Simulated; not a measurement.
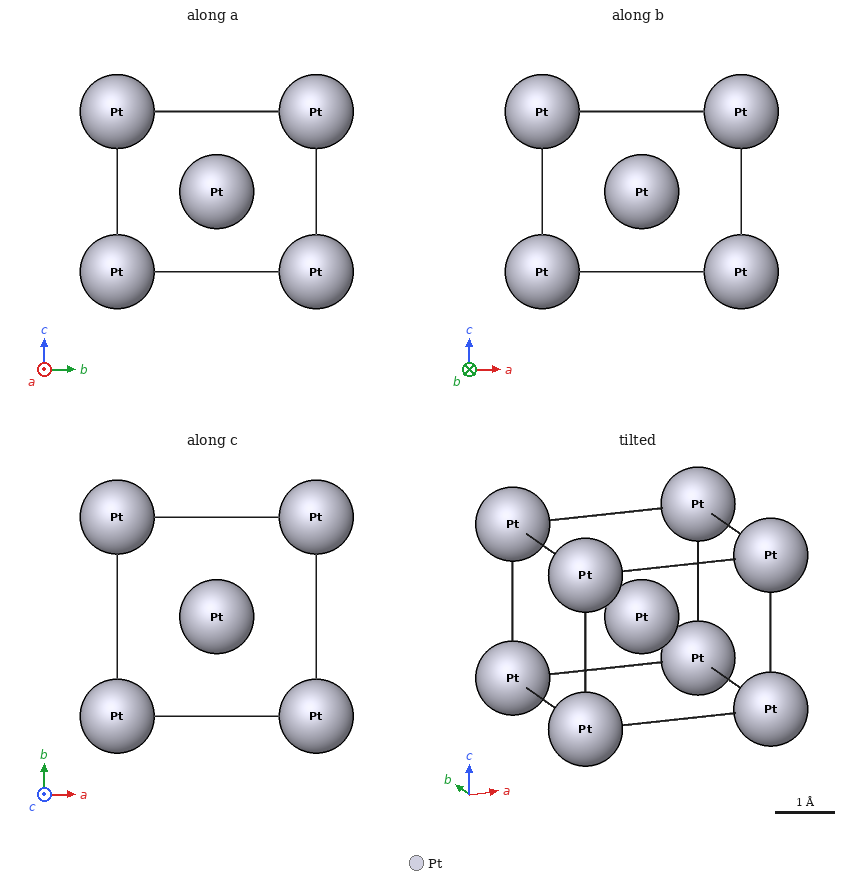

The crystal in a spheres-only representation, seen along the a axis, along the b axis, along the c axis and slightly off an axis. One conventional unit cell is outlined, and atoms on its boundary appear in each equivalent place.

Lattice parameters: a = 3.4006 Å, b = 3.4006 Å, c = 2.7359 Å, α = 90.000°, β = 90.000°, γ = 90.000°.

**Put the structure into a CIF with its space group and independent sites.**

```cif
data_structure
_symmetry_space_group_name_H-M 'I 4/m m m'
_symmetry_Int_Tables_number 139
_cell_length_a 3.4006
_cell_length_b 3.4006
_cell_length_c 2.7359
_cell_angle_alpha 90.000
_cell_angle_beta 90.000
_cell_angle_gamma 90.000
_cell_volume 31.64
loop_
_atom_site_label
_atom_site_type_symbol
_atom_site_symmetry_multiplicity
_atom_site_Wyckoff_symbol
_atom_site_fract_x
_atom_site_fract_y
_atom_site_fract_z
_atom_site_occupancy
Pt1 Pt 2 a 0.0000 0.0000 0.0000 1
```

Its origin is a random cell made by a generator, so it need not be a real form of the element. Earlier steps of the study, as a rule a relaxation of our own, may have changed the cell and positions, so they can lie some per cent off the listed ones. It was the input of a calculation with the program.

Timing: the PBE single point behind this (4 atoms in its input) took 32 s of wall time on one thread of Arm Neoverse N1, with a peak memory of 0.51 GiB. The command was `dft run input.yaml --threads 1 --pin off --max-ram 2560MiB --backend cpu --events-out ev --progress --plain --runs-dir out`. The host was shared, so the time is rough. The program was a development build.
